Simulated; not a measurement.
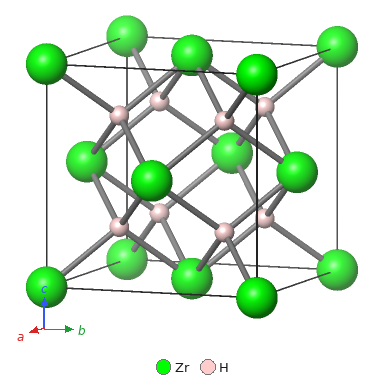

System: ZrH₂, space group Fm-3m (No. 225) (cell built by us, not taken from a database). The picture shows the conventional cell.

Starting cell:
```yaml
crystal:
  lattice:
    - [0.00000, 2.38186, 2.38186]
    - [2.38186, 0.00000, 2.38186]
    - [2.38186, 2.38186, 0.00000]
  atoms:
    - { symbol: Zr, position: [0.00000, 0.00000, 0.00000] }
    - { symbol: H, position: [0.25000, 0.25000, 0.25000] }
    - { symbol: H, position: [0.75000, 0.75000, 0.75000] }
```

Input of one of the runs behind the figure:
```
crystal:
  lattice:
    - [0.0, 2.3818634075, 2.3818634075]
    - [2.3818634075, 0.0, 2.3818634075]
    - [2.3818634075, 2.3818634075, 0.0]
  atoms:
    - { symbol: Zr, position: [0.0, 0.0, 0.0] }
    - { symbol: H, position: [0.25, 0.25, 0.25] }
    - { symbol: H, position: [0.75, 0.75, 0.75] }
basis:
  ecutwfc: 420
  ecutrho_ratio: 4
kpoints:
  mp_grid: { grid: [10, 10, 10] }
  band_path:
    path:
      - [[0.0, 0.0, 0.0], [0.5, 0.0, 0.5], [0.625, 0.25, 0.625]]
      - [[0.375, 0.375, 0.75], [0.0, 0.0, 0.0], [0.5, 0.5, 0.5], [0.5, 0.25, 0.75], [0.5, 0.0, 0.5]]
    npoints: 14
hamiltonian:
  xc: pbesol
scf:
  occupations: { method: gaussian, width: 0.05 }
output:
  forces: true
  stress: true
  eigenvalues: true
  populations: true
  dos: { projected: true, de: 0.02, nscf_kmesh: { grid: [15, 15, 15] } }
  bader: false
```

Calculation: plane-wave density functional theory, PAW datasets, Gaussian smearing 0.05 eV: equation of state, the given cell scaled in volume with shape and atoms relaxed at each volume (as far as symmetry leaves them free); third-order Birch-Murnaghan fit. Level: PBEsol, no spin polarisation.

| setting | value |
| --- | --- |
| PAW set | soft_2 |
| wave cutoff | 420 eV |
| k mesh | 10×10×10 |
| symmetry use | detected |

V(given) is 9.01 Å³/atom.

Describe the result: the energy above the given cell and pressure against V/V(given). The V/V(given) takes the values 0.96, 0.98, 1.00, 1.02, 1.04.

A third-order Birch–Murnaghan fit gives V0 = 9.00 Å³/atom, B0 = 143 GPa and B′ = 3.8. The energy above the given cell is 6.65 meV/atom at V/V(given) 0.96 and 6.23 meV/atom at 1.04; the lowest computed point is at V/V(given) 1.00 (0.00 meV/atom). The pressure falls from 6.2 GPa at V/V(given) 0.96 to −5.3 GPa at 1.04, and changes sign near 1.00. The solid is metallic at every point.

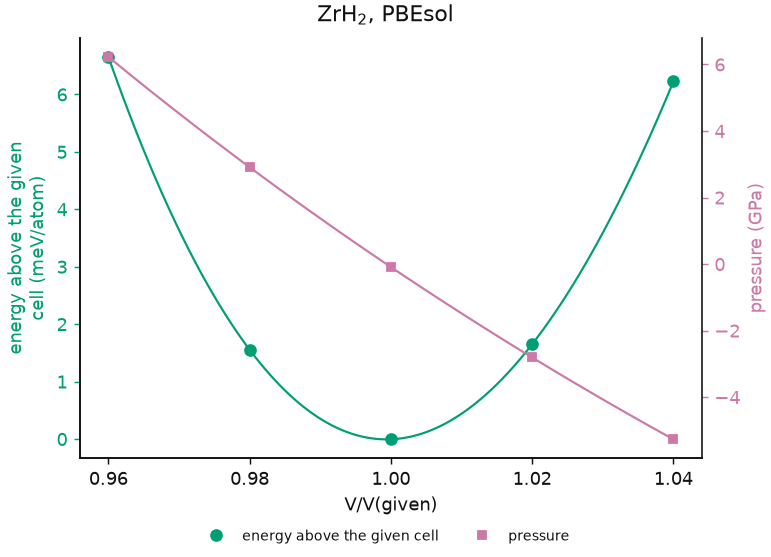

Cost: 5 of the runs behind this (PBEsol single point; inputs of 3 atoms) took 0.77 to 1.8 s of wall time each (median 0.78 s), on 4 threads (processor not recorded). The program was a development build.
